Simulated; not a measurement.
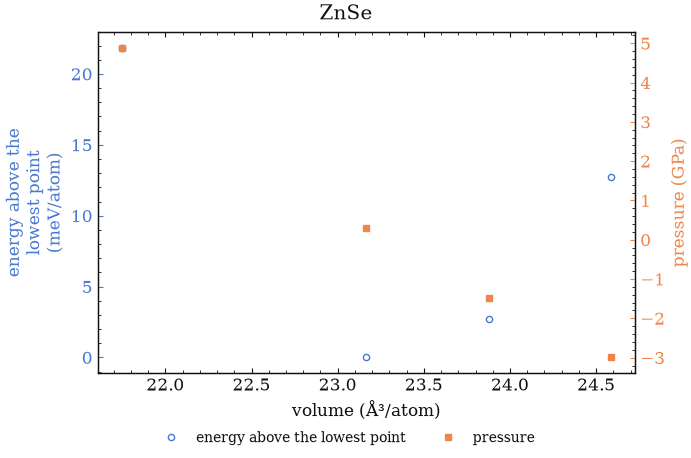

The figure shows the energy above the lowest point and pressure against volume for ZnSe, space group F-43m (No. 216) (one of a set of cubic test structures, which need not be the stable phase).

Method: equation of state of a cubic crystal from periodic Kohn-Sham density functional theory without spin, third-order Birch-Murnaghan fit to the free energies; pressure corrected for the finite basis (development build). Level: HSE06.

structure type zinc blende; atoms in cell 2; space group number 216; lattice centring face-centred primitive; k mesh 4×4×4; occupation method Fermi–Dirac; occupation width 0.05 eV; wave cutoff 660 eV; datasets hand-made PAW; density tolerance 1e-10 eV; bands 22; density cutoff ratio 4; search for lower states default; exchange singularity regularized.

The point at volume 22.46 Å³/atom is left out of the plot. What does the calculation give there?

| volume (Å³/atom) | energy above the lowest point (meV/atom) | pressure (GPa) |
| --- | --- | --- |
| 22.46 | 5.9 | 2.402 |

Note: modest k-mesh, values are not fully converged in k.
